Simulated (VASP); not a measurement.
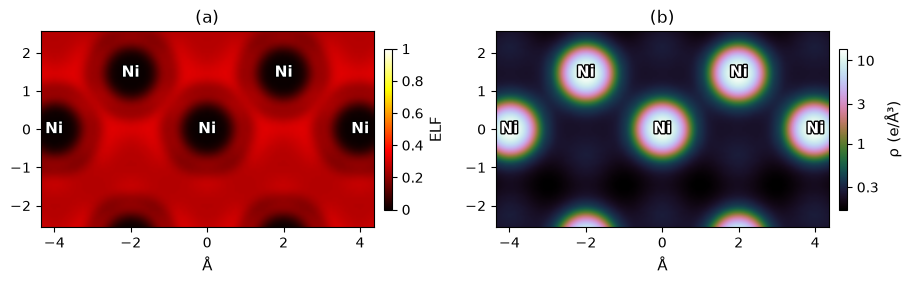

*Ni. (a) ELF; (b) valence charge density (pseudo) on the (110) plane of the conventional cell.*

Space group P6₃/mmc; a generated structure, not necessarily the stable one; computed pressure about −7 GPa in this cell.

These are results of Kohn-Sham DFT of a periodic cell, PBE, VASP PAW PBE potentials, recommended in VASP, not measurements.

```xyz
2
Lattice="2.5580 0.0000 0.0000 -1.2790 2.2153 0.0000 0.0000 0.0000 4.0055" Properties=species:S:1:pos:R:3 pbc="T T T"
Ni    0.0000    1.4769    3.0041
Ni    1.2790    0.7384    1.0014
```

**Describe what can be read from this map.**

- The section cuts through Ni sites.
- Ni–Ni (2.49 Å): ρ at the midpoint is about 0.31 e/Å³; the ELF is about 0.25 at the midpoint: no shared electron pair shows on this line.
- Between the atoms the lowest density in this plane is 0.16 e/Å³.

Run time: the PBE single point behind this (2 atoms in its input) needed 19 s of wall time on one MPI rank of AMD EPYC 7R13 (Zen 3). Launch command: `mpirun -np 1 vasp_std > vasp.out`. The host was shared with other jobs.
